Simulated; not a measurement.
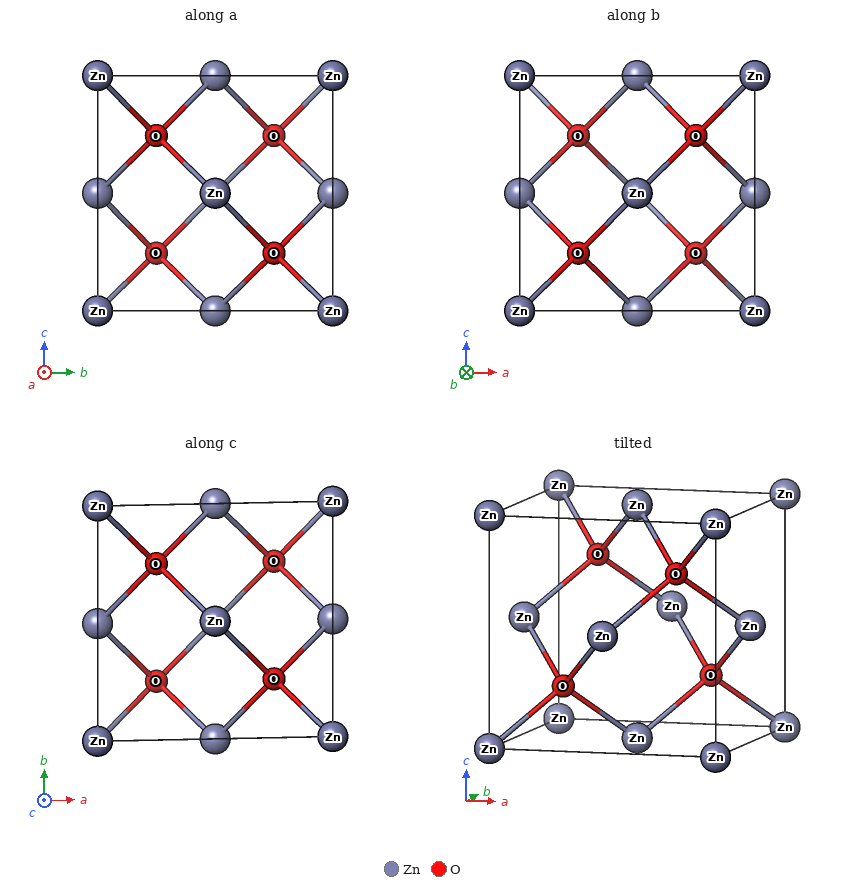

This ball-and-stick model is shown along the a axis, along the b axis, along the c axis and slightly off an axis. The parallelepiped is the drawn cell (a repeat of the simulation cell).

Lattice parameters: a = 4.553 Å, b = 4.553 Å, c = 4.553 Å, α = 90.00°, β = 90.00°, γ = 88.84°. Put a along x and b in the xy plane.

Write down what is shown as a POSCAR file, with free fractional coordinates to two decimals.

```
Zn O
1.0
     4.553    0.000    0.000
     0.092    4.552    0.000
     0.000    0.000    4.553
Zn O
4 4
Direct
  0.00 0.00 0.00
  0.50 0.50 0.00
  0.50 0.00 0.50
  0.00 0.50 0.50
  0.25 0.25 0.25
  0.75 0.75 0.25
  0.75 0.25 0.75
  0.25 0.75 0.75
```

The structure was taken from a structure type filled with these elements by a generator (whether the compound takes this form wasn't checked). The cell was then strained or its atoms displaced on purpose. A calculation with the program used it as input.

Time and hardware: the HSE06 single point behind this (2 atoms in its input) took 20 s (wall time) on 4 threads (processor not recorded). The program was a development build.
